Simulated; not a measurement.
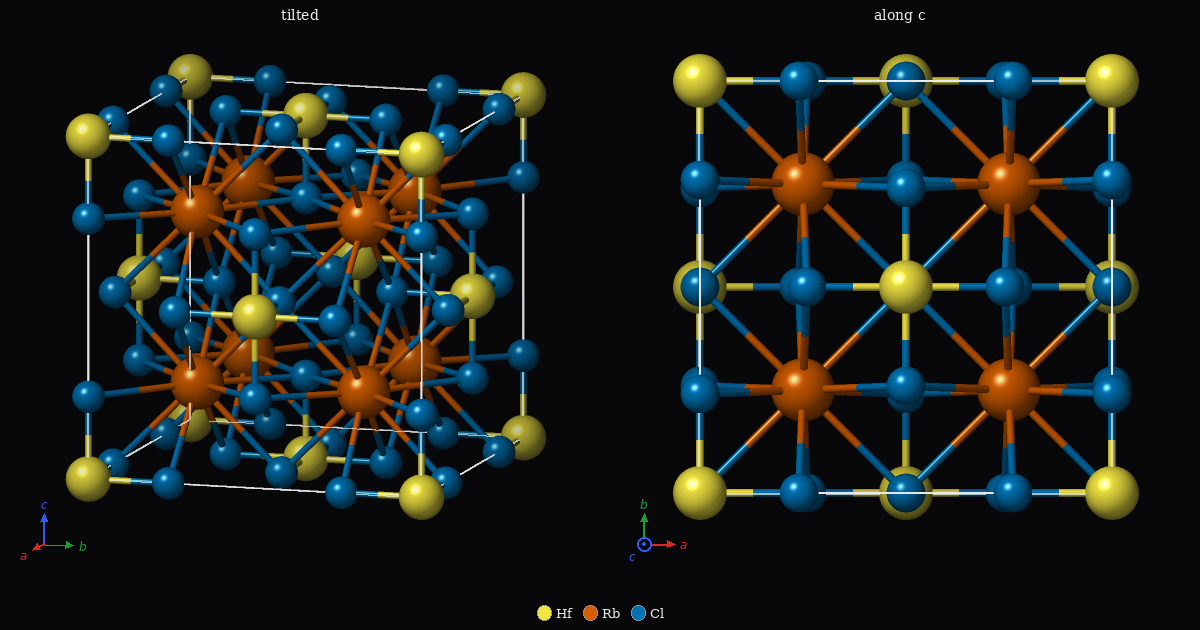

The figure gives a ball-and-stick picture of the atoms, viewed slightly off an axis and along the c axis. Thin lines show the conventional unit cell, with boundary atoms drawn in all their periodic places. Cell: a = 10.30 Å, b = 10.30 Å, c = 10.30 Å, α = 90.00°, β = 90.00°, γ = 90.00°.

The picture shows a generated cell, made by putting these elements into a known structure type (the compound may or may not exist in this form); the geometry isn't optimised. The program was used for an electronic-structure calculation on it.

State composition, symmetry and coordination.

Answer. The material is Rb$_{2}$HfCl$_{6}$. The lattice is face-centred cubic and the space group Fm-3m (No. 225). The cell comprises 4 formula units: 8 Rb, 4 Hf, 24 Cl. Around each Hf lie six Cl in an octahedral arrangement at about 2.5 Å. The Rb atoms are each bonded to twelve Cl in a cuboctahedral arrangement at about 3.6 Å. Cl is coordinated by four Rb and one Hf in a distorted square pyramidal arrangement (about 3.6 Å to Rb, 2.5 Å to Hf). With all bonds counted the structure is a three-dimensional framework. Leaving out the bonds to Rb, what remains is separate HfCl6 groups.

Results below were computed with DFT, PAW plane waves, LDA; the settings were wavefunction cutoff 420 eV, k-points about 0.21 Å⁻¹ apart, Fermi-Dirac smearing of 0.1 eV, no spin polarisation.

What does the calculation say: metal or gapped?

Answer. An insulator at this level, with a gap of 3.88 eV on the k-mesh.

What net charge does each kind of atom have (Bader)?

Answer. Rb +0.87 e; Hf +2.31 e; Cl -0.68 e.

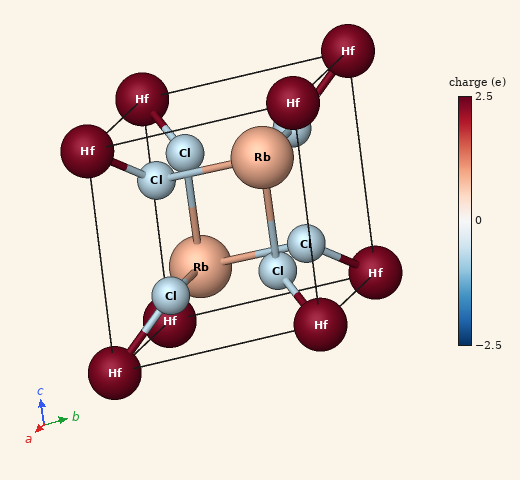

The atoms coloured by those charges. The run's cell of 9 atoms is drawn, so axes and origin can differ from the first picture.

Can this geometry be taken as optimised?

Answer. No. The largest force is 0.47 eV/Å, on Cl. The pressure is -3.2 GPa, so the cell would contract.

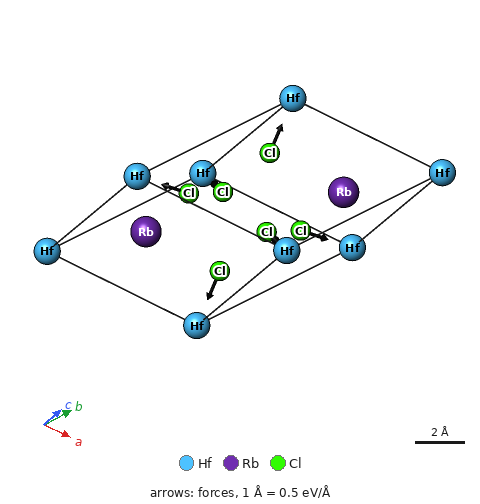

The forces as arrows. The run's cell of 9 atoms is drawn, so axes and origin can differ from the first picture.

The run behind this (9 atoms in its input) took 48 s on one thread (processor not recorded). The program was a development build.
